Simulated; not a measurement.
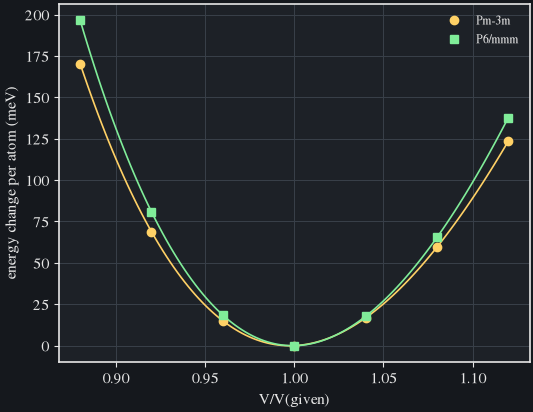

Plotted: energy change per atom against V/V(given), with one curve for each structure, for Ta. Each energy curve has its own zero, so the curves don't rank the structures.

How it was computed, with an electronic-structure code: plane-wave DFT, scalar-relativistic PAW made under PBE with cores redone for the functional, no dispersion; the given relaxed cell is scaled uniformly, energy at zero smearing counts from the unscaled cell, pressure at the given Fermi-Dirac smearing is positive in compression. Level: LDA, no spin polarisation.

```
       setting   value
   wave cutoff  420 eV
smearing width  0.1 eV
```

Settings that differ: Pm-3m: k mesh 13×13×13; P6/mmm: k mesh 9×9×13; V(given) differs: Pm-3m 19.33 Å³/atom, P6/mmm 17.53 Å³/atom.

Question: Order the curves by fitted bulk modulus, smallest first.

Answer: Pm-3m 166, P6/mmm 207 GPa.

Timing: 14 timed runs behind this needed 0.65 to 3.8 s of wall time each (median 1.8 s), on 2 threads of Arm Neoverse V1 (where recorded). Some hosts were shared with other jobs. The program was a development build.
